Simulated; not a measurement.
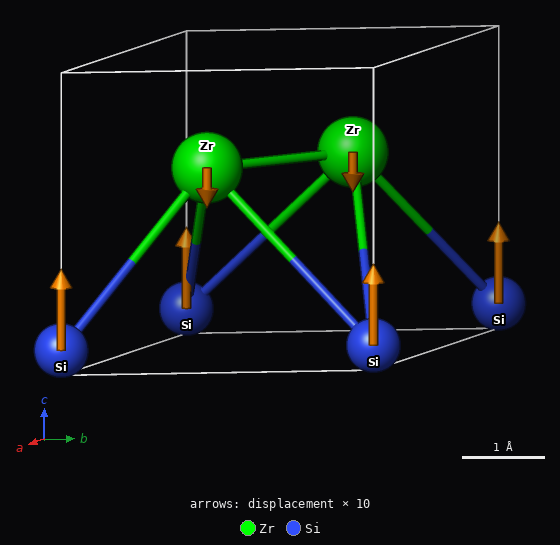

This is a relaxation of crystalline Zr$_{2}$Si (a generated structure, set up in P6mm) (coarse preliminary run). The starting structure is drawn; orange arrows show the displacements (the part carried along by the change of the cell is left out), 10 times their true length.

A ball-and-stick model of the cell of the calculation, seen slightly off an axis.

Level of theory: DFT PBE, scalar-relativistic, plane waves, PAW. Settings: plane-wave cutoff 420 eV; k-point mesh 6 × 6 × 6; occupations gaussian; smearing width 0.1 eV; no spin polarisation; cell and atoms relaxed; force threshold 0.04 eV/Å; at most 70 steps.

Q: Atoms of which element are displaced furthest, and by how much?

A: Silicon: up to 0.10 Å, against 0.05 Å for zirconium.

Q: What happened in the run?

A: Over 12 accepted moves (14 points after the start) the energy falls by 5.328 eV per cell of the calculation. Largest force component: 0.94 eV/Å at the start, 0.00021 eV/Å at the end. The pressure goes from 53.09 to 0.04 GPa. The SCF was repeated twice at an unchanged geometry on a basis and grid sized afresh for the cell, which shifted the energy by 41.2 meV per cell of the calculation at most. The largest move relative to the cell is that of the Si atom, 0.10 Å along +c. By element the largest moves are Si 0.10 Å, Zr 0.05 Å. Cell: a = b 3.838 → 4.754 Å (+23.8 %), c 3.733 → 2.893 Å (−22.5 %). Volume +18.8 %. Among the contacts that change: Zr–Zr 3.733 → 2.893 Å, Si–Si 3.733 → 2.893 Å, Zr–Zr 2.216 → 2.745 Å, Si–Zr 2.775 → 3.103 Å. The space group (tolerance 0.01 Å) goes from P6mm (No. 183) to P6/mmm (No. 191).

Run time: the PBE cell relaxation behind this (3 atoms in its input) took 29 s (wall time) on one thread of Intel Xeon Platinum 8488C (Sapphire Rapids), with a peak memory of 0.5 GiB. Command: `dft run input.yaml --threads 1 --pin off --max-ram 2560MiB --backend cpu --events-out ev --progress --plain --runs-dir out`. The host was shared, and the program was a development build.
